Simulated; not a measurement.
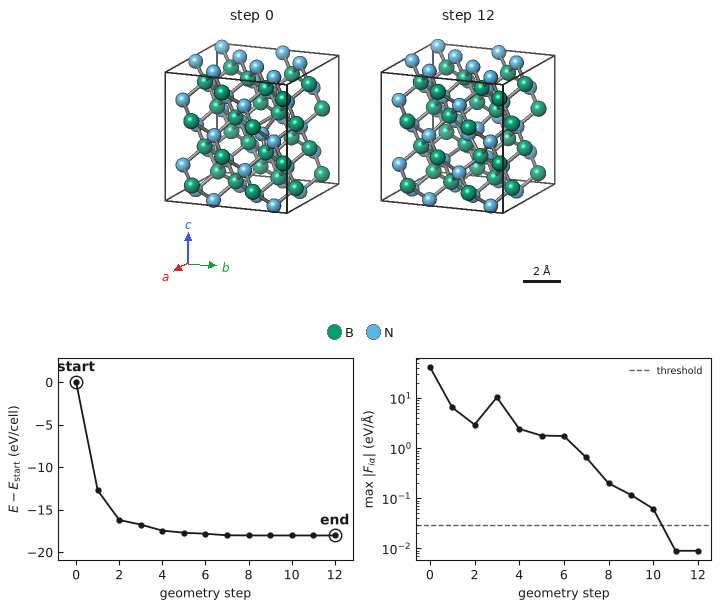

First and last geometry of a relaxation of a defect cell of composition B$_{32}$N$_{33}$ (cell charge +1), with the history of the run. Style: ball-and-stick. Shown: the cell of the calculation (origin shifted), slightly off an axis.

Method: DFT, PBEsol, PAW, plane waves. Settings: plane-wave cutoff 420 eV; k-point mesh 1 × 1 × 1; mesh shifted by (0.25, 0.25, 0.25); no spin polarisation; atoms relaxed in a fixed cell; force threshold 0.03 eV/Å; at most 80 steps.

Q: Did the run converge, and what did it change?

A: It converged. Over 12 geometry steps the energy falls by 18.018 eV per cell of the calculation. Largest force component: 42 eV/Å at the start, 0.009 eV/Å at the end. The largest move is that of an N atom, 0.53 Å roughly along +b. By element the largest moves are N 0.53 Å, B 0.28 Å. The cell doesn't change. Among the contacts that change: B–N 1.747 → 2.213 Å, B–N 1.020 → 1.474 Å, B–N 1.052 → 1.467 Å, N–N 1.776 → 2.191 Å. Bond angles that change, for instance: B–N–N 64.2° → 109.5°, B–N–N 65.8° → 108.8°, N–B–N 119.9° → 101.7°.

Limits of the set-up: the periodic images lie only 7.2 Å apart, so the values are limited by the cell's size; the cell is charged, on a uniform background, and energies carry no finite-size correction.

Timing: the PBEsol relaxation behind this (65 atoms in its input) took 6 s (wall time) on one NVIDIA GB200 GPU, with 8 threads of Arm Neoverse V2. Command: `dft run in.yaml --threads 8 --pin off --max-ram 118750MiB --runs-dir r --events-out ev --progress --plain --backend cuda --devices 0, --max-vram 170GiB`. The host was shared with other jobs. The program was a development build.
